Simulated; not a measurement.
## Electronic structure of Al₁₃Ni₃ in real space

The calculation's input:

```
crystal:
  lattice:
    - [5.631908, 0.201897, -0.221011]
    - [0.201897, 5.631853, -0.221089]
    - [-0.221011, -0.221089, 7.611215]
  atoms:
    - { symbol: Al, position: [0.0201285868, 0.0208065348, 0.9994370104] }
    - { symbol: Al, position: [0.5085784722, 0.036140438, 0.9818551554] }
    - { symbol: Al, position: [0.0351339068, 0.5089854028, 0.9820033806] }
    - { symbol: Al, position: [0.2219810711, 0.2233269582, 0.3051887875] }
    - { symbol: Al, position: [0.5282677049, 0.5289793595, 0.9722614901] }
    - { symbol: Al, position: [0.5429258843, 0.9311921245, 0.5132925967] }
    - { symbol: Al, position: [0.7096886852, 0.2588901881, 0.2762692047] }
    - { symbol: Al, position: [0.9304207636, 0.5441242352, 0.5132143258] }
    - { symbol: Al, position: [0.2583740731, 0.7110125277, 0.2757223329] }
    - { symbol: Al, position: [0.2512387828, 0.2522340478, 0.7055911983] }
    - { symbol: Al, position: [0.7654971736, 0.7663316368, 0.2283945434] }
    - { symbol: Al, position: [0.7642360673, 0.245951976, 0.7296817272] }
    - { symbol: Al, position: [0.2450175946, 0.7650738961, 0.7299521117] }
    - { symbol: Ni, position: [0.9801692926, 0.9808770257, 0.4956362795] }
    - { symbol: Ni, position: [0.478652837, 0.4798676767, 0.5176189314] }
    - { symbol: Ni, position: [0.7745461543, 0.7753170746, 0.7760824278] }
basis:
  ecutwfc: 420
kpoints:
  mp_grid: { grid: [6, 6, 5] }
hamiltonian:
  xc: pbe
scf:
  occupations: { method: gaussian, width: 0.1 }
  n_extra_bands: 8
output:
  forces: true
  stress: true
  eigenvalues: true
  populations: true
  dos:
    method: { smearing: { sigma: 0.1, scheme: gaussian } }
    projected: true
    de: 0.02
  write_density: true
  write_potential: true
  elf: true
  volumetric_format: npy
```

Run with:

```sh
dft run input.yaml --threads 4 --pin off --max-ram 9216MiB --backend cpu --events-out ev --progress --plain --runs-dir out
```

Below, planes, directions and counts refer to the conventional cell (a = 8.26 Å, b = 7.68 Å, c = 7.62 Å, α = 90.00°, β = 95.42°, γ = 90.00°).

Space group Cm (the run itself found P1); a generated structure, not necessarily the stable one; computed without spin polarisation.

These are results of DFT PBE, scalar-relativistic, plane waves, PAW, not measurements.

Core electrons are frozen (PAW), and the valence fields are smoothed inside the atomic spheres.

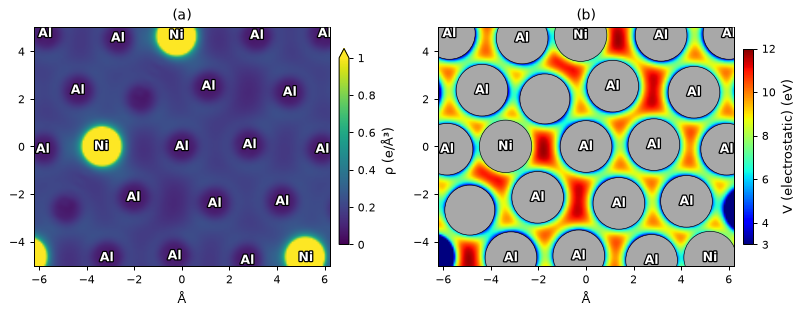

Figure 1. (a) valence electron density; (b) electrostatic potential (local pseudopotential plus Hartree) felt by an electron on the (111) plane of the conventional cell. Grey discs cover the atomic cores in the potential map.

Interpret the plot.

Answer.
- The section cuts through Al and Ni sites.
- Atoms just off the plane (Al, 0.3 Å away) can leave unmarked features too.
- Al–Ni (2.47 Å): ρ is about 0.33 e/Å³ halfway.
- Between the atoms the lowest density in this plane is 0.11 e/Å³.
- Outside the cores the potential energy rises away from the atoms and is highest about 1.6 Å from the nearest atoms; its zero is arbitrary.

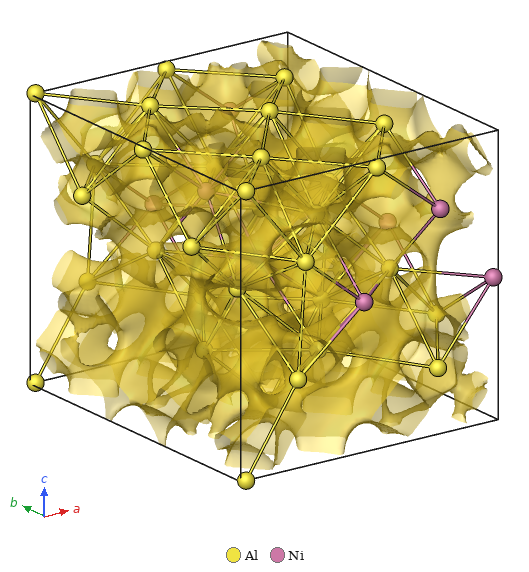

Figure 2. Isosurface of the electron localisation function at 0.55 (yellow), seen at an oblique angle. Only the valence region is drawn (cores and ρ < 0.01 e/Å³ removed). Sticks mark near contacts.

Identify the bonds, lone pairs and shells in this picture.

Answer. The surface consists of one network that runs through the whole crystal, counted in one cell of 32 atoms. Any copies at cell faces, edges or corners count once. Profiles from the grid: Al–Ni (2.47 Å): the ELF peaks at about 0.65 between the atoms. Al–Al (2.63 Å): the ELF peaks at about 0.80 between the atoms.

Does the calculation make it a metal, or give it a gap?

Answer. It is gapless in this calculation (a metal or semimetal).

Time and hardware: the PBE single point behind this (16 atoms in its input) took 47 s of wall time on 4 threads of Arm Neoverse V2, with a peak memory of 1.1 GiB. The host was shared, and the program was a development build.
